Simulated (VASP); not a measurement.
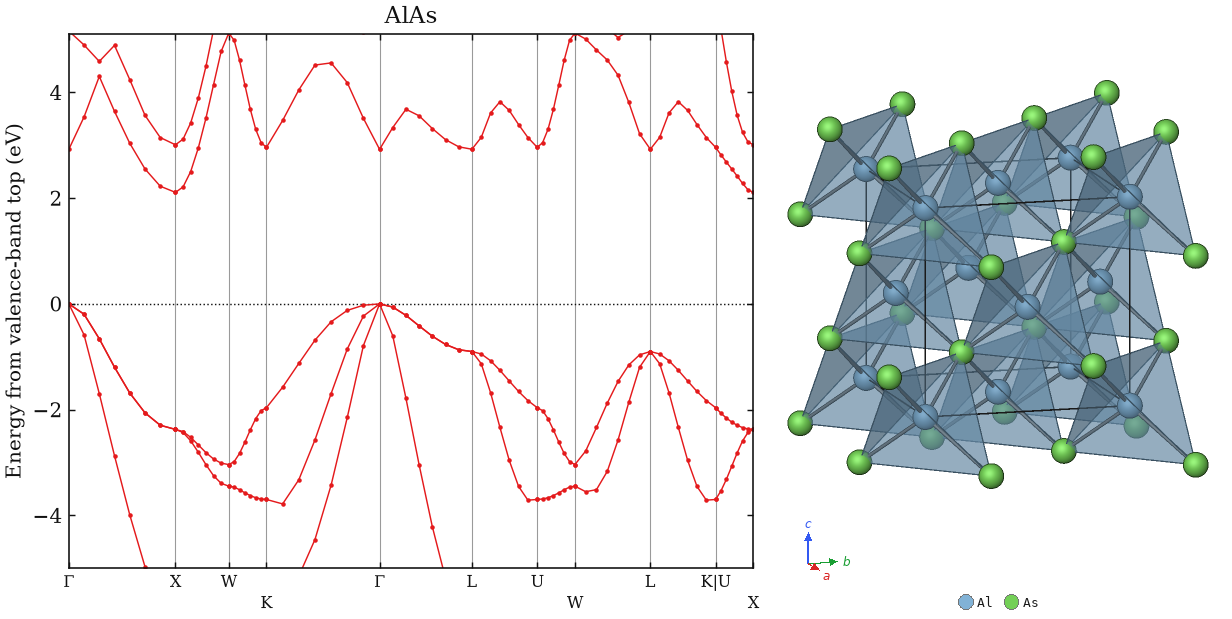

Band structure, beside the structure. Energies are counted from the top of the valence band.

Calculation on zincblende AlAs, space group F-43m, 2 atoms in the primitive cell; cubic a = 5.666 Å.

VASP; HSE06, VASP PAW PBE potentials, release 64 (Al, As), no spin polarisation, no spin-orbit coupling, 6×6×6 k mesh, 520 eV cutoff.

### What does the band structure say about the gap?

The bands leave a gap. The gap along this path is 2.11 eV and indirect, from the valence-band top at Γ to the conduction-band bottom at X; the smallest direct gap is 2.92 eV, at Γ.

### What are the direct gaps at X, U and K?

The direct gaps are 4.48 eV at X, 4.92 eV at U and 4.92 eV at K.

The PAW data sets were made with another functional. Spin-orbit coupling is left out, which matters for As. The k mesh is thin for exact exchange.

Timing: the HSE06 band structure behind this (2 atoms in its input) needed 31 min on one MPI rank of AMD EPYC 7R43 (Zen 3). The command was `mpirun -np 1 vasp_std > vasp.out`. The host was shared, so the time is rough.
